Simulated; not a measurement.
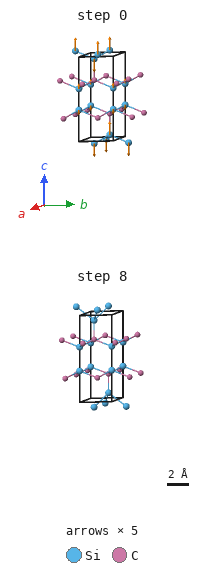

The structure of a crystal of Si2C (a generated structure, set up in P-3m1) (coarse preliminary run) before (top) and after (bottom) a relaxation, at one scale. The orange arrows give the displacements (the part carried along by the change of the cell is left out), magnified 5 times.

Style: ball-and-stick. Shown: the cell of the calculation, slightly off an axis.

Computed with an electronic-structure code, DFT PBE, scalar-relativistic, plane waves, PAW.

Input
```yaml
crystal:
  lattice:
    - [3.44077715, 0.0, 0.0]
    - [-1.72038858, 2.97980042, 0.0]
    - [0.0, 0.0, 8.42814835]
  atoms:
    - { symbol: Si, position: [0.0, 0.0, 0.375] }
    - { symbol: Si, position: [0.33333333, 0.66666667, 0.04166667] }
    - { symbol: Si, position: [0.0, 0.0, 0.625] }
    - { symbol: Si, position: [0.66666667, 0.33333333, 0.95833333] }
    - { symbol: C, position: [0.66666667, 0.33333333, 0.70833333] }
    - { symbol: C, position: [0.33333333, 0.66666667, 0.29166667] }
basis:
  ecutwfc: 420
kpoints:
  mp_grid: { grid: [6, 6, 2] }
hamiltonian:
  xc: pbe
scf:
  occupations: { method: gaussian, width: 0.1 }
  lower_state_search: "off"
output:
  forces: true
  stress: true
  eigenvalues: true
relax:
  adjacent_minimum: "off"
  f_tol: 0.04
  max_steps: 70
  cell: { stress_tol: 0.4 }
```

Command:
```bash
dft run input.yaml --threads 1 --pin off --max-ram 2560MiB --backend cpu --events-out ev --progress --plain --runs-dir out
```

> Describe what moved and what it gained.

Over 6 accepted moves (8 points after the start) the energy falls by 335 meV per atom. The largest force component goes from 5.5 to 0.0082 eV/Å. The pressure goes from −0.29 to −0.15 GPa. The line search rejected the trial step at point 5 of the run, counted from 0. The SCF was repeated once at an unchanged geometry on a basis and grid sized afresh for the cell, which shifted the energy by 0.5 meV per atom at most. The largest moves relative to the cell, 0.27 Å, are those of Si2 and Si4. Si2 goes along +c. By element the largest moves are Si 0.27 Å, C 0.01 Å. Cell: a = b 3.441 → 3.232 Å (−6.1 %), c 8.428 → 8.650 Å (+2.6 %). Volume −9.4 %. Among the contacts that change: Si1–Si3 2.107 → 2.380 Å, Si2–C6 2.107 → 1.903 Å, Si2–Si4 2.107 → 2.255 Å, Si1–C6 2.107 → 1.960 Å. Among the angles between lasting bonds that change: Si4–Si2–Si4 109.5° → 91.5°, Si4–Si2–C6 109.5° → 124.2°. The space group stays P-3m1 (No. 164). Cost: 16 s on 1 thread of Arm Neoverse V1 (shared host), peak memory 0.33 GiB.

Limits of the set-up: the k-point mesh may be coarse for a cell with partly filled bands.
